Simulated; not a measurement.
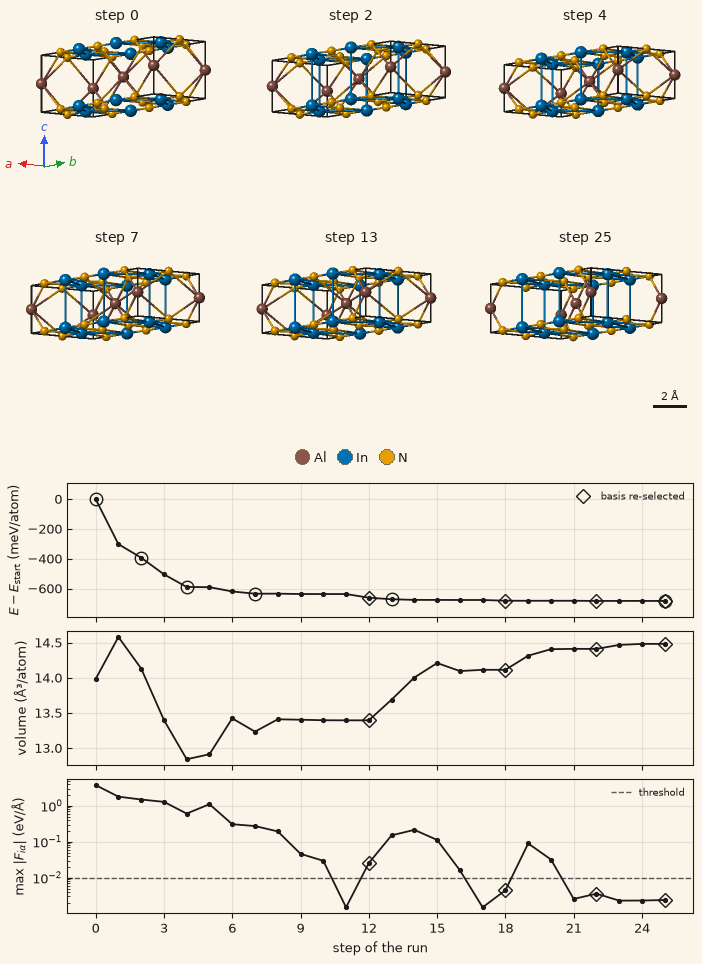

Frames of a relaxation of crystalline AlIn2N3 (built on the SrCu2O3-65 type type), marked on the history of the run. A ball-and-stick model of the conventional cell (2 times the calculation's cell), seen from a free direction. Lengths and directions refer to the drawn axes.

Theory: DFT, PBEsol, plane waves, PAW. (plane-wave cutoff 420 eV; k-point mesh 6 × 6 × 6; occupations fermi dirac; smearing width 0.03 eV; no spin polarisation; cell and atoms relaxed; force threshold 0.01 eV/Å; at most 120 steps)

What happens along the run?

Answer. The largest moves relative to the cell, 0.51 Å, are those of N atoms. Largest moves by element: N 0.51 Å, In 0.21 Å. Al stays in place. Cell: a 4.012 → 5.487 Å (+36.8 %), b 11.689 → 10.468 Å (−10.4 %), c 3.578 → 3.025 Å (−15.5 %). Volume +3.6 %. Some distances before and after: In–N 2.007 → 2.824 Å, Al–N 2.676 → 1.974 Å, In–In 3.578 → 3.025 Å, Al–N 2.688 → 3.133 Å. Among the angles between lasting bonds that change: In–In–In 90.7° → 127.1°, In–In–N 134.7° → 116.4°. The space group stays Cmmm (No. 65). After 21 accepted moves (25 points after the start) the energy has fallen by 683 meV per atom. Largest force component: 3.8 eV/Å at the start, 0.0024 eV/Å at the end. Pressure: 27.66 GPa at the start and 0.00 GPa at the end. At 4 points the geometry stayed and the basis and grid were re-selected for the new cell (energy shift of 24.8 meV per atom at most each time). Cost: 97 s on 2 threads of Arm Neoverse V1, with other jobs on the host, peak memory 0.44 GiB. From step 0 to 2: N atoms move most (0.10 Å), volume +1.1 %, energy −393 meV per atom. From step 2 to 4: N atoms move most (0.38 Å), volume −9.1 %, energy −196 meV per atom. From step 4 to 7: In atoms move most (0.08 Å), volume +3.1 %, energy −45.0 meV per atom. From step 7 to 13: volume +3.4 %, energy −37.1 meV per atom. From step 13 to 25: In atoms move most (0.03 Å), volume +5.8 %, energy −11.5 meV per atom.

```tsv
step	E − E(0), meV/atom	largest force component, eV/Å	pressure, GPa	volume, Å³/atom	note
0	0.00	3.7663	27.66	13.982	
1	-302.48	1.7957	5.41	14.580	
2	-393.20	1.4937	0.06	14.132	
3	-504.80	1.2866	-1.65	13.399	
4	-589.69	0.6066	1.07	12.842	
5	-590.92	1.1074	4.53	12.913	
6	-619.61	0.3072	-2.61	13.423	
7	-634.65	0.2730	0.59	13.234	
8	-634.37	0.1940	0.85	13.410	
9	-636.82	0.0461	0.06	13.404	
10	-636.87	0.0295	-0.05	13.396	
11	-636.88	0.0015	0.01	13.395	
12	-661.67	0.0256	1.59	13.395	same geometry, new basis
13	-671.73	0.1506	0.47	13.689	
14	-676.11	0.2140	0.77	14.004	
15	-676.30	0.1123	-0.56	14.210	
16	-676.83	0.0161	0.15	14.096	
17	-676.81	0.0015	-0.01	14.113	
18	-681.63	0.0045	0.42	14.113	same geometry, new basis
19	-682.11	0.0896	0.38	14.314	
20	-682.00	0.0320	-0.04	14.407	
21	-681.99	0.0026	0.00	14.411	
22	-683.16	0.0036	0.03	14.411	same geometry, new basis
23	-683.05	0.0023	0.03	14.467	
24	-683.01	0.0023	0.00	14.482	
25	-683.21	0.0024	0.00	14.482	same geometry, new basis
```
